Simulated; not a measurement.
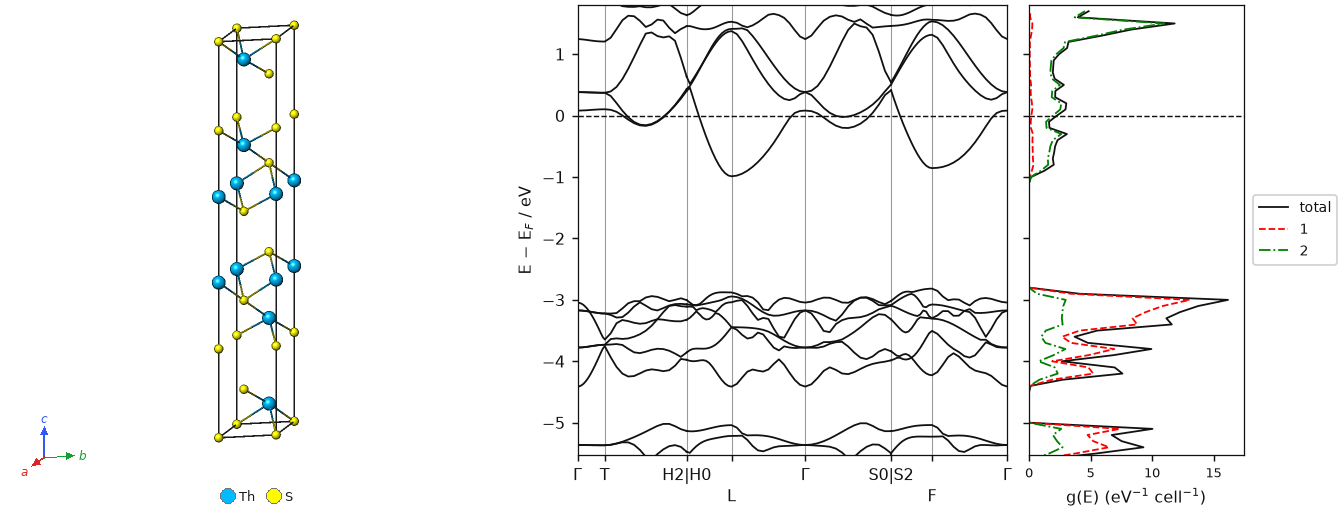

Band structure and density of states, beside the structure. Energies are counted from the Fermi level. The partial curves are projected on Löwdin-orthogonalised atomic shells.

Calculation on Th2S3, space group R-3m, 5 atoms in the cell, Bi2Te3 type.

Computed with an electronic-structure code: DFT r2SCAN, scalar-relativistic, plane waves, PAW, no spin polarisation, 8×8×8 k mesh, 500 eV cutoff, Gaussian smearing of 0.05 eV.

**The numbered curves are projections. Which is which? The candidates: S, Th.**

1 is S; 2 is Th.

**Is there a gap at the Fermi level?**

A metal: 2 bands cross the Fermi level along this path.

The structure was built from a prototype or by substitution, so it need not be a known phase. Spin-orbit coupling is left out, which matters for Th.

The r2SCAN single point behind this (5 atoms in its input) took 31 s of wall time on 8 threads (processor not recorded). The program was a development build.
